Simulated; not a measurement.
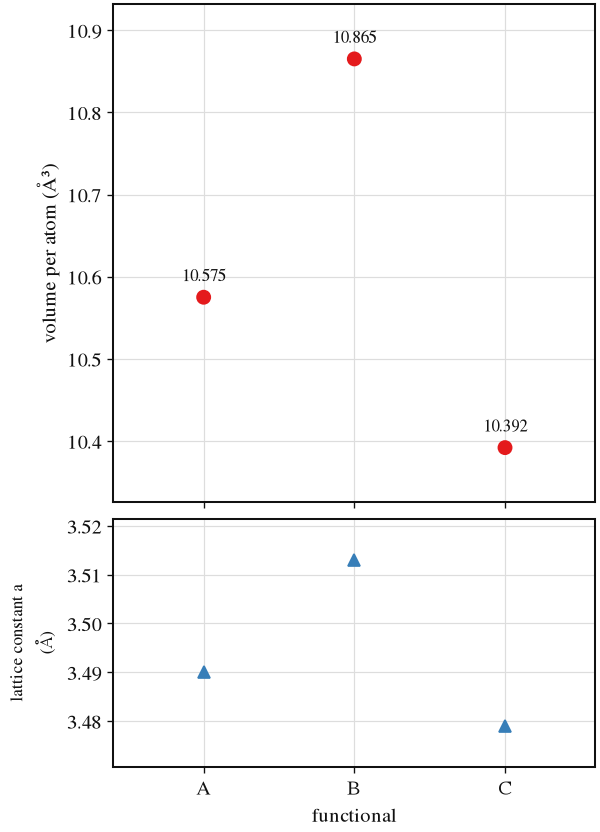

Plotted: volume per atom by functional, with the lattice constant a below, for ZrTiO₄. The labels are replaced by letters. In alphabetical order the cases are: PBE; PBEsol; r2SCAN.

Method: relaxed lattice of one prototype by several density functionals, zero stress, symmetry kept, spin-unpolarised plane waves.

prototype tetragonal host; atoms in cell 6; periodic directions 3.

**Which letter stands for which functional?**

A: r2SCAN (10.6 Å³); B: PBE (10.9 Å³); C: PBEsol (10.4 Å³).

Time and hardware: 3 timed runs behind this (inputs of 6 atoms) took 12 to 20 s of wall time each, on 4 threads of Arm Neoverse V1. The machines were shared with other jobs. The program was a development build.
